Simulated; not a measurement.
W (Fddd, No. 70): coordinates from a relaxation with the program, DFT, revPBE, plane waves (420 eV) with PAW, scalar-relativistic; the starting structure was generated, so it need not be a known form of this composition.

```xyz
8
Lattice="2.7031 0.0000 0.0000 0.0000 5.4075 0.0000 0.0000 0.0000 9.1001" Properties=species:S:1:pos:R:3 pbc="T T T"
W     0.6758    1.3519    6.8251
W     1.3516    0.0000    0.0000
W     0.6758    4.0556    2.2750
W     1.3516    2.7037    4.5500
W     2.0273    1.3519    2.2750
W     0.0000    0.0000    4.5500
W     2.0273    4.0556    6.8251
W     0.0000    2.7037    0.0000
```

**What will a projected-potential map along [101] show? Computed as the sum of neutral-atom potentials (tabulated electron scattering factors, B = 0.3 Å²) projected along the beam and smoothed by 0.25 Å; brighter is more positive. The display is stretched by a gamma of 0.6; percentages refer to the linear signal.**

The columns repeat on a centred rectangular net of 2.59 × 5.41 Å (plane group c2mm). All columns are alike (W). The shortest distance between visible columns is 1.35 Å in projection. Along the beam the structure repeats every 4.75 Å (by the cell; the image doesn't show it).

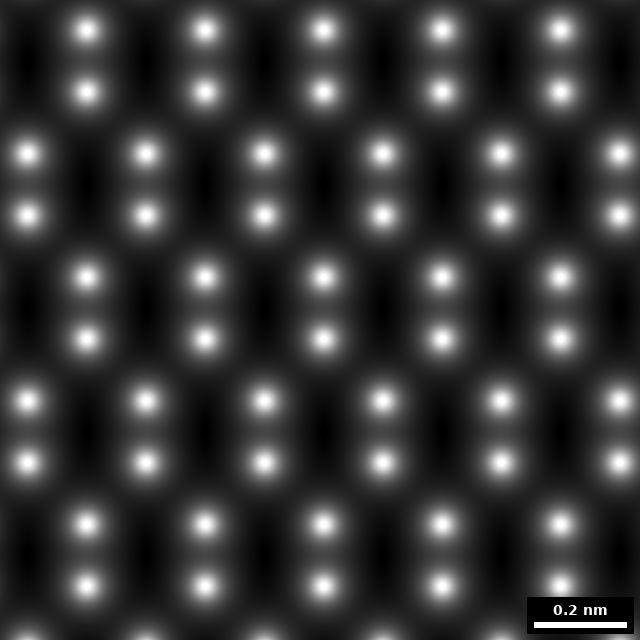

The simulated image.

**What mean inner potential do neutral atoms give for this crystal?**

About 36 V (the sum of the forward scattering factors over the cell volume; bonding usually lowers the true value).

The revPBE relaxation behind this (2 atoms in its input) took 2.5 min of wall time on 2 threads (processor not recorded). The program was a development build.
